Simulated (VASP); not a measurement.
# BN: band-structure calculation

- system: BN (R3m, 2 atoms in the cell)
- method: DFT, r2SCAN, plane waves, PAW (VASP 6.6.1)

The structure was built on a prototype by a generator. The geometry comes from this level: r2SCAN (a point of a series of strains). It belongs to a series of runs on one base structure; here: epitaxial_111 strain +4.0%.

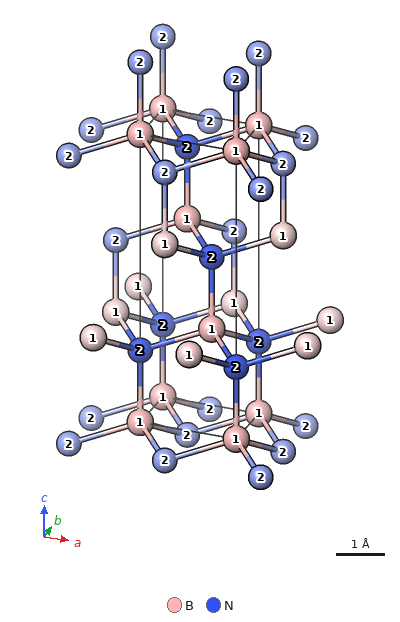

The input geometry (ball-and-stick view of the cell 3 times as large as that of the calculation, set on its symmetry axes, seen slightly off an axis; neighbours outside the cell are drawn fainter; atoms are numbered from 1 in the order of the input). Near neighbours in the crystal (not all of them lie inside the picture): B has 4 N at 1.55 to 1.62 Å; N has 4 B at 1.55 to 1.62 Å.

**Key numbers**

| quantity | value |
| --- | --- |
| outcome | converged |
| space group (tolerance 0.01 Å) | R3m (160) |
| electrons treated | 8 |
| free energy | −19.0645 eV |
| Fermi energy | 6.560 eV |
| band gap | 4.79 eV |
| pressure | −23.00 GPa |
| largest force (length of the vector) | 0.011 eV/Å |
| hardware | 1 CPU thread, shared host |
| wall time | 61 s |
| peak memory | 0.15 GiB |

**Remarks**

The cell is under a tension of 23 GPa at this level, so it is not at its volume of zero pressure.

**INCAR**
```
ENCUT = 520.000000
SIGMA = 0.010000
EDIFF = 1.00e-07
ALGO = Normal
METAGGA = R2SCAN
PREC = Accurate
IBRION = -1
ISIF = 2
ISMEAR = 0
NBANDS = 11
NELM = 120
NSW = 0
LASPH = .TRUE.
LCHARG = .TRUE.
LELF = .TRUE.
LWAVE = .FALSE.
LREAL = .FALSE.
```

**KPOINTS**
```
KPOINTS created by Atomic Simulation Environment
0
Gamma
12 12 12
0 0 0
```

**KPOINTS_OPT**
```
special points
7
Reciprocal
0.0000000000 0.0000000000 0.0000000000 1
-0.5000000000 -0.5000000000 0.0000000000 1
-0.3750000000 -0.3750000000 0.2500000000 1
-0.3750000000 0.0000000000 0.3750000000 1
0.0000000000 0.0000000000 0.5000000000 1
-0.5000000000 -0.2500000000 0.2500000000 1
0.0000000000 0.5000000000 0.5000000000 1
```

**POSCAR**
```
B  N
 1.0000000000000000
    -0.0554560606000000    1.8215624230000000    1.8215624230000000
     1.8215624230000000   -0.0554560606000000    1.8215624230000000
     1.8215624230000000    1.8215624230000000   -0.0554560606000000
 B   N
   1   1
Cartesian
  0.0003668791073425  0.0003668791073425  0.0003668791073425
  0.8965503172426574  0.8965503172426574  0.8965503172426574
```

Run as:
```bash
mpirun -np 1 vasp_std
```

**OSZICAR**
```
N       E                     dE             d eps       ncg     rms          rms(c)
DAV:   1     0.752438124865E+01    0.75244E+01   -0.50606E+03  4273   0.739E+02
DAV:   2    -0.217169590205E+02   -0.29241E+02   -0.28284E+02  5014   0.168E+02
DAV:   3    -0.222646642190E+02   -0.54771E+00   -0.54679E+00  4940   0.199E+01
DAV:   4    -0.222654034229E+02   -0.73920E-03   -0.73919E-03  4416   0.813E-01
DAV:   5    -0.222654042517E+02   -0.82876E-06   -0.82877E-06  4803   0.267E-02    0.628E+00
DAV:   6    -0.190555626540E+02    0.32098E+01   -0.20061E+00  4167   0.787E+00    0.331E+00
DAV:   7    -0.190631140734E+02   -0.75514E-02   -0.21311E-01  4378   0.346E+00    0.179E+00
DAV:   8    -0.190648456070E+02   -0.17315E-02   -0.40320E-02  4452   0.131E+00    0.160E-01
DAV:   9    -0.190644787013E+02    0.36691E-03   -0.62941E-03  4746   0.521E-01    0.989E-02
DAV:  10    -0.190644491191E+02    0.29582E-04   -0.55608E-04  4530   0.171E-01    0.312E-02
DAV:  11    -0.190644529946E+02   -0.38755E-05   -0.48108E-05  4629   0.553E-02    0.871E-03
DAV:  12    -0.190644536232E+02   -0.62858E-06   -0.11520E-06  4620   0.105E-02    0.207E-03
DAV:  13    -0.190644536045E+02    0.18705E-07   -0.25914E-07  4386   0.365E-03
   1 F= -.19064454E+02 E0= -.19064454E+02  d E =-.440991E-37
       N       E                     dE             ncg
DAV:   1     0.124501344134E+04   -0.24731E+04      170
DAV:   2     0.105745426878E+04   -0.18756E+03      187
DAV:   3     0.105477307492E+04   -0.26812E+01      169
DAV:   4     0.105477052851E+04   -0.25464E-02      178
DAV:   5     0.105477052597E+04   -0.25419E-05      172
DAV:   6     0.105477052596E+04   -0.37139E-08      172
```

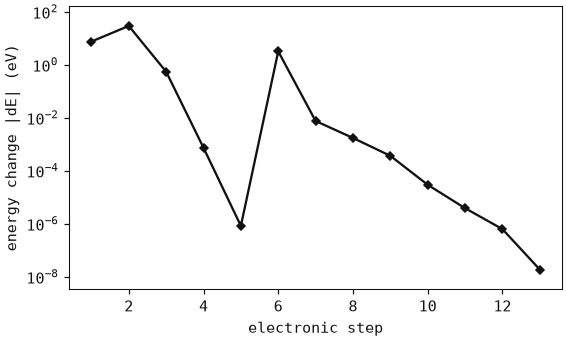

Convergence of the self-consistent field: energy change |dE| against the electronic step. It takes 13 electronic steps. The density is held fixed in the first few steps, and dE rises again when its update begins.

**Parts of OUTCAR**
```
k-points           NKPTS =    189   k-points in BZ     NKDIM =    189   number of bands    NBANDS=     11

   NELECT =       8.0000    total number of electrons

   dimension x,y,z NGX =    20 NGY =   20 NGZ =   20
   dimension x,y,z NGXF=    40 NGYF=   40 NGZF=   40

  energy-cutoff  :      520.00
  volume of cell :       12.64
      direct lattice vectors                 reciprocal lattice vectors
    -0.055456061  1.821562423  1.821562423    -0.262262359  0.270497445  0.270497445
     1.821562423 -0.055456061  1.821562423     0.270497445 -0.262262359  0.270497445
     1.821562423  1.821562423 -0.055456061     0.270497445  0.270497445 -0.262262359

 k-points in reciprocal lattice and weights: KPOINTS created by Atomic Simulation Env
   0.00000000  0.00000000  0.00000000       0.001
   0.08333333  0.00000000  0.00000000       0.003
   0.16666667  0.00000000  0.00000000       0.003
   0.25000000  0.00000000  0.00000000       0.003
   0.33333333  0.00000000  0.00000000       0.003
   0.41666667 -0.00000000 -0.00000000       0.003
   0.50000000  0.00000000  0.00000000       0.002
   0.08333333  0.08333333  0.00000000       0.003
   0.16666667  0.08333333  0.00000000       0.007
   0.25000000  0.08333333 -0.00000000       0.007
   0.33333333  0.08333333 -0.00000000       0.007
   0.41666667  0.08333333  0.00000000       0.007
   0.50000000  0.08333333 -0.00000000       0.007
  -0.41666667  0.08333333  0.00000000       0.007
  -0.33333333  0.08333333 -0.00000000       0.007
  -0.25000000  0.08333333 -0.00000000       0.007
  -0.16666667  0.08333333  0.00000000       0.007
  -0.08333333  0.08333333  0.00000000       0.003
   0.16666667  0.16666667  0.00000000       0.003
   0.25000000  0.16666667  0.00000000       0.007
   0.33333333  0.16666667  0.00000000       0.007
   0.41666667  0.16666667  0.00000000       0.007
   0.50000000  0.16666667  0.00000000       0.007
  -0.41666667  0.16666667  0.00000000       0.007
  -0.33333333  0.16666667  0.00000000       0.007
  -0.25000000  0.16666667 -0.00000000       0.007
  -0.16666667  0.16666667  0.00000000       0.003
   0.25000000  0.25000000 -0.00000000       0.003
   0.33333333  0.25000000 -0.00000000       0.007
   0.41666667  0.25000000 -0.00000000       0.007
   0.50000000  0.25000000 -0.00000000       0.007
  -0.41666667  0.25000000 -0.00000000       0.007
  -0.33333333  0.25000000  0.00000000       0.007
  -0.25000000  0.25000000  0.00000000       0.003
   0.33333333  0.33333333 -0.00000000       0.003
   0.41666667  0.33333333 -0.00000000       0.007
   0.50000000  0.33333333 -0.00000000       0.007
  -0.41666667  0.33333333  0.00000000       0.007
  -0.33333333  0.33333333  0.00000000       0.003
   0.41666667  0.41666667 -0.00000000       0.003
   0.50000000  0.41666667 -0.00000000       0.007
  -0.41666667  0.41666667  0.00000000       0.003
   0.50000000  0.50000000 -0.00000000       0.002
   0.08333333  0.08333333  0.08333333       0.001
   0.16666667  0.08333333  0.08333333       0.003
   0.25000000  0.08333333  0.08333333       0.003
   0.33333333  0.08333333  0.08333333       0.003
   0.41666667  0.08333333  0.08333333       0.003
   0.50000000  0.08333333  0.08333333       0.003
  -0.41666667  0.08333333  0.08333333       0.003
  -0.33333333  0.08333333  0.08333333       0.003
  -0.25000000  0.08333333  0.08333333       0.003
  -0.16666667  0.08333333  0.08333333       0.003
  -0.08333333  0.08333333  0.08333333       0.003
   0.16666667  0.16666667  0.08333333       0.003
   0.25000000  0.16666667  0.08333333       0.007
   0.33333333  0.16666667  0.08333333       0.007
   0.41666667  0.16666667  0.08333333       0.007
   0.50000000  0.16666667  0.08333333       0.007
  -0.41666667  0.16666667  0.08333333       0.007
  -0.33333333  0.16666667  0.08333333       0.007
  -0.25000000  0.16666667  0.08333333       0.007
  -0.16666667  0.16666667  0.08333333       0.007
  -0.08333333  0.16666667  0.08333333       0.007
   0.25000000  0.25000000  0.08333333       0.003
   0.33333333  0.25000000  0.08333333       0.007
   0.41666667  0.25000000  0.08333333       0.007
   0.50000000  0.25000000  0.08333333       0.007
  -0.41666667  0.25000000  0.08333333       0.007
  -0.33333333  0.25000000  0.08333333       0.007
  -0.25000000  0.25000000  0.08333333       0.007
  -0.16666667  0.25000000  0.08333333       0.007
  -0.08333333  0.25000000  0.08333333       0.007
   0.33333333  0.33333333  0.08333333       0.003
   0.41666667  0.33333333  0.08333333       0.007
   0.50000000  0.33333333  0.08333333       0.007
  -0.41666667  0.33333333  0.08333333       0.007
  -0.33333333  0.33333333  0.08333333       0.007
  -0.25000000  0.33333333  0.08333333       0.007
  -0.16666667  0.33333333  0.08333333       0.007
  -0.08333333  0.33333333  0.08333333       0.007
   0.41666667  0.41666667  0.08333333       0.003
   0.50000000  0.41666667  0.08333333       0.007
  -0.41666667  0.41666667  0.08333333       0.007
  -0.33333333  0.41666667  0.08333333       0.007
  -0.25000000  0.41666667  0.08333333       0.007
  -0.16666667  0.41666667  0.08333333       0.007
  -0.08333333  0.41666667  0.08333333       0.007
   0.50000000  0.50000000  0.08333333       0.003
  -0.41666667  0.50000000  0.08333333       0.007
  -0.33333333  0.50000000  0.08333333       0.007
  -0.25000000  0.50000000  0.08333333       0.007
  -0.16666667  0.50000000  0.08333333       0.007
  -0.08333333  0.50000000  0.08333333       0.003
  -0.41666667 -0.41666667  0.08333333       0.003
  -0.33333333 -0.41666667  0.08333333       0.007
  -0.25000000 -0.41666667  0.08333333       0.007
  -0.16666667 -0.41666667  0.08333333       0.007
  -0.33333333 -0.33333333  0.08333333       0.003
  -0.25000000 -0.33333333  0.08333333       0.007
  -0.16666667 -0.33333333  0.08333333       0.007
  -0.25000000 -0.25000000  0.08333333       0.003
  -0.16666667 -0.25000000  0.08333333       0.007
  -0.16666667 -0.16666667  0.08333333       0.003
   0.16666667  0.16666667  0.16666667       0.001
   0.25000000  0.16666667  0.16666667       0.003
   0.33333333  0.16666667  0.16666667       0.003
   0.41666667  0.16666667  0.16666667       0.003
   0.50000000  0.16666667  0.16666667       0.003
  -0.41666667  0.16666667  0.16666667       0.003
  -0.33333333  0.16666667  0.16666667       0.003
  -0.25000000  0.16666667  0.16666667       0.003
  -0.16666667  0.16666667  0.16666667       0.003
   0.25000000  0.25000000  0.16666667       0.003
   0.33333333  0.25000000  0.16666667       0.007
   0.41666667  0.25000000  0.16666667       0.007
   0.50000000  0.25000000  0.16666667       0.007
  -0.41666667  0.25000000  0.16666667       0.007
  -0.33333333  0.25000000  0.16666667       0.007
  -0.25000000  0.25000000  0.16666667       0.007
  -0.16666667  0.25000000  0.16666667       0.007
   0.33333333  0.33333333  0.16666667       0.003
   0.41666667  0.33333333  0.16666667       0.007
   0.50000000  0.33333333  0.16666667       0.007
  -0.41666667  0.33333333  0.16666667       0.007
  -0.33333333  0.33333333  0.16666667       0.007
  -0.25000000  0.33333333  0.16666667       0.007
  -0.16666667  0.33333333  0.16666667       0.007
   0.41666667  0.41666667  0.16666667       0.003
   0.50000000  0.41666667  0.16666667       0.007
  -0.41666667  0.41666667  0.16666667       0.007
  -0.33333333  0.41666667  0.16666667       0.007
  -0.25000000  0.41666667  0.16666667       0.007
  -0.16666667  0.41666667  0.16666667       0.007
   0.50000000  0.50000000  0.16666667       0.003
  -0.41666667  0.50000000  0.16666667       0.007
  -0.33333333  0.50000000  0.16666667       0.007
  -0.25000000  0.50000000  0.16666667       0.007
  -0.16666667  0.50000000  0.16666667       0.003
  -0.41666667 -0.41666667  0.16666667       0.003
  -0.33333333 -0.41666667  0.16666667       0.007
  -0.25000000 -0.41666667  0.16666667       0.007
  -0.33333333 -0.33333333  0.16666667       0.003
  -0.25000000 -0.33333333  0.16666667       0.007
  -0.25000000 -0.25000000  0.16666667       0.003
   0.25000000  0.25000000  0.25000000       0.001
   0.33333333  0.25000000  0.25000000       0.003
   0.41666667  0.25000000  0.25000000       0.003
   0.50000000  0.25000000  0.25000000       0.003
  -0.41666667  0.25000000  0.25000000       0.003
  -0.33333333  0.25000000  0.25000000       0.003
  -0.25000000  0.25000000  0.25000000       0.003
   0.33333333  0.33333333  0.25000000       0.003
   0.41666667  0.33333333  0.25000000       0.007
   0.50000000  0.33333333  0.25000000       0.007
  -0.41666667  0.33333333  0.25000000       0.007
  -0.33333333  0.33333333  0.25000000       0.007
  -0.25000000  0.33333333  0.25000000       0.007
   0.41666667  0.41666667  0.25000000       0.003
   0.50000000  0.41666667  0.25000000       0.007
  -0.41666667  0.41666667  0.25000000       0.007
  -0.33333333  0.41666667  0.25000000       0.007
  -0.25000000  0.41666667  0.25000000       0.007
   0.50000000  0.50000000  0.25000000       0.003
  -0.41666667  0.50000000  0.25000000       0.007
  -0.33333333  0.50000000  0.25000000       0.007
  -0.25000000  0.50000000  0.25000000       0.003
  -0.41666667 -0.41666667  0.25000000       0.003
  -0.33333333 -0.41666667  0.25000000       0.007
  -0.33333333 -0.33333333  0.25000000       0.003
   0.33333333  0.33333333  0.33333333       0.001
   0.41666667  0.33333333  0.33333333       0.003
   0.50000000  0.33333333  0.33333333       0.003
  -0.41666667  0.33333333  0.33333333       0.003
  -0.33333333  0.33333333  0.33333333       0.003
   0.41666667  0.41666667  0.33333333       0.003
   0.50000000  0.41666667  0.33333333       0.007
  -0.41666667  0.41666667  0.33333333       0.007
  -0.33333333  0.41666667  0.33333333       0.007
   0.50000000  0.50000000  0.33333333       0.003
  -0.41666667  0.50000000  0.33333333       0.007
  -0.33333333  0.50000000  0.33333333       0.003
  -0.41666667 -0.41666667  0.33333333       0.003
   0.41666667  0.41666667  0.41666667       0.001
   0.50000000  0.41666667  0.41666667       0.003
  -0.41666667  0.41666667  0.41666667       0.003
   0.50000000  0.50000000  0.41666667       0.003
  -0.41666667  0.50000000  0.41666667       0.003
   0.50000000  0.50000000  0.50000000       0.001

 E-fermi :   6.5601

 k-point     1 :       0.0000    0.0000    0.0000
  band No.  band energies     occupation
      1     -14.1023      2.00000
      2       6.3987      2.00000
      3       6.3987      2.00000
      4       6.4744      2.00000
      5      15.2411      0.00000
      6      15.2411      0.00000
      7      15.3339      0.00000
      8      17.4789      0.00000
      9      31.2503      0.00000
     10      34.3845      0.00000
     11      34.3845      0.00000

 k-point     2 :       0.0833    0.0000    0.0000
  band No.  band energies     occupation
      1     -13.9407      2.00000
      2       5.4498      2.00000
      3       6.2456      2.00000
      4       6.3042      2.00000
      5      15.3676      0.00000
      6      15.4962      0.00000
      7      16.0198      0.00000
      8      17.7507      0.00000
      9      31.1454      0.00000
     10      32.2078      0.00000
     11      32.8367      0.00000

 k-point     3 :       0.1667    0.0000    0.0000
  band No.  band energies     occupation
      1     -13.4639      2.00000
      2       3.3157      2.00000
      3       5.8694      2.00000
      4       5.8894      2.00000
      5      15.6946      0.00000
      6      16.1034      0.00000
      7      17.0903      0.00000
      8      18.6922      0.00000
      9      30.5817      0.00000
     10      30.6828      0.00000
     11      31.6817      0.00000

 k-point     4 :       0.2500    0.0000    0.0000
  band No.  band energies     occupation
      1     -12.7000      2.00000
      2       0.8666      2.00000
      3       5.3994      2.00000
      4       5.4308      2.00000
      5      16.0068      0.00000
      6      16.7159      0.00000
      7      17.7789      0.00000
      8      20.0254      0.00000
      9      30.0379      0.00000
     10      30.2462      0.00000
     11      31.3767      0.00000

 k-point     5 :       0.3333    0.0000    0.0000
  band No.  band energies     occupation
      1     -11.7226      2.00000
      2      -1.4547      2.00000
      3       4.9731      2.00000
      4       5.0548      2.00000
      5      16.2268      0.00000
      6      17.0703      0.00000
      7      18.1286      0.00000
      8      21.1378      0.00000
      9      30.0782      0.00000
     10      30.6435      0.00000
     11      32.0814      0.00000

 [... the levels of 183 k-points are left out ...]

 k-point   189 :       0.5000    0.5000    0.5000
  band No.  band energies     occupation
      1      -9.7565      2.00000
      2      -3.9368      2.00000
      3       4.2157      2.00000
      4       4.2157      2.00000
      5      15.5189      0.00000
      6      17.2041      0.00000
      7      17.2041      0.00000
      8      22.1898      0.00000
      9      30.0709      0.00000
     10      33.6918      0.00000
     11      33.6918      0.00000

  Total       -1.8144004     -1.8144004     -1.8144004      0.9469287      0.9469287      0.9469287
  in kB     -229.9822206   -229.9822206   -229.9822206    120.0268486    120.0268486    120.0268486
  external PRESSURE =    -229.9822206 kB  Pullay stress =       0.0000000 kB

 POSITION                                       TOTAL-FORCE (eV/Angst)
 -----------------------------------------------------------------------------------
      0.00037      0.00037      0.00037        -0.006549     -0.006549     -0.006549
      0.89655      0.89655      0.89655         0.006549      0.006549      0.006549
 -----------------------------------------------------------------------------------
    total drift:                               -0.000122     -0.000122     -0.000122

  FREE ENERGIE OF THE ION-ELECTRON SYSTEM (eV)
  ---------------------------------------------------
  free  energy   TOTEN  =       -19.0644536045 eV

  energy  without entropy=      -19.0644536045  energy(sigma->0) =      -19.06445360
```

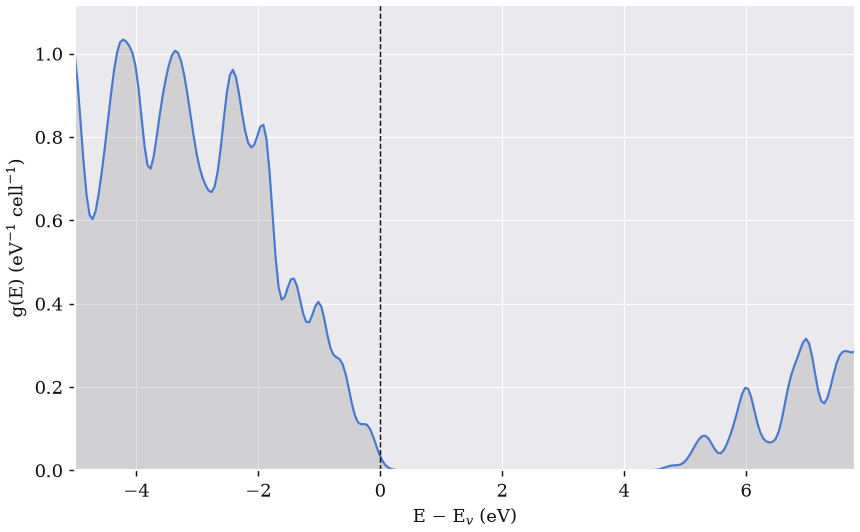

Density of states (the curve is built from the levels of the k mesh with Gaussians 0.3 eV wide, which also blur the band edges), with energies from the valence-band top. There is a gap of 4.79 eV on the k-point mesh. Small ripples come from the finite k-point mesh.

Hardware: one MPI rank of Intel Xeon Platinum 8488C. The machine was shared with other jobs.
